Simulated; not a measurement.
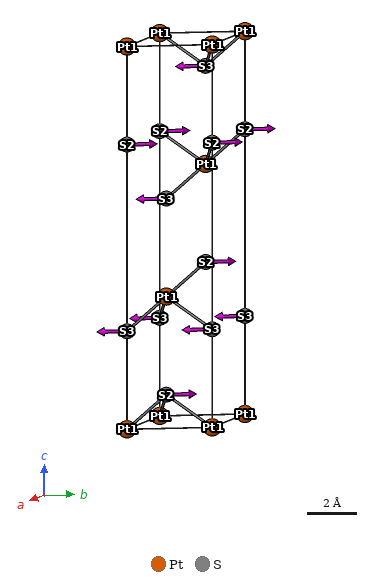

The lowest optical mode of solid PtS2 (a generated structure), space group R-3m (No. 166), at the zone centre. The purple arrows give the relative displacements of the atoms. A ball-and-stick model of the conventional cell (3 times the calculation's cell), seen slightly off an axis. Lengths and directions refer to the drawn axes.

All numbers below come from DFT PBE+D3(BJ), scalar-relativistic, plane waves, PAW.

Input
```yaml
crystal:
  lattice:
    - [1.771719855, 1.0229029352, 5.336302201]
    - [-1.771719855, 1.0229029352, 5.336302201]
    - [0.0, -2.0458058704, 5.336302201]
  atoms:
    - { symbol: Pt, position: [0.0, 0.0, 0.0] }
    - { symbol: S, position: [0.7438577294, 0.7438577294, 0.7438577294] }
    - { symbol: S, position: [0.2561422706, 0.2561422706, 0.2561422706] }
basis:
  ecutwfc: 420
kpoints:
  mp_grid: { grid: [10, 10, 10] }
hamiltonian:
  xc: pbe
  dispersion: d3bj
scf:
  occupations: { method: fixed }
output:
  eigenvalues: true
phonons:
  method: dfpt
  dielectric: true
  rigid_motions: translations
  eigenvectors: true
  qmesh: [2, 2, 2]
  temperatures: { t_max: 1000, t_step: 100 }
  qpath:
    path:
      - [[0.0, 0.0, 0.0], [0.5, 0.5, 0.5], [0.80883724, 0.19116276, 0.5]]
      - [[0.5, -0.19116276, 0.19116276], [0.5, 0.0, 0.0], [0.0, 0.0, 0.0], [0.34558138, -0.34558138, 0.0]]
      - [[0.65441862, 0.0, 0.34558138], [0.5, 0.0, 0.5], [0.0, 0.0, 0.0]]
    npoints: 8
```

Command:
```bash
dft run input.yaml --threads 1 --pin off --max-ram 2048MiB --backend cpu --events-out ev --progress --plain --runs-dir out
```

Frequencies are those without the non-analytic (LO–TO) term.

> Is this crystal at a minimum with respect to the drawn distortion?

Yes: this softest mode has a real frequency, and so have all others here. That speaks for this wave vector alone: the rest of the zone isn't judged here. This is the E_g mode (doubly degenerate; one member of the set is drawn) at 292 cm⁻¹, the lowest optical level, Raman-active by symmetry. The Pt atoms stay at rest; atoms of one kind move against one another, with no net shift of their sublattice.

Timing: the PBE+D3(BJ) phonon run behind this took 12 min of wall time on one thread of Intel Xeon Platinum 8559C (Emerald Rapids), with a peak memory of 1.4 GiB. The host was shared, and the program was a development build.
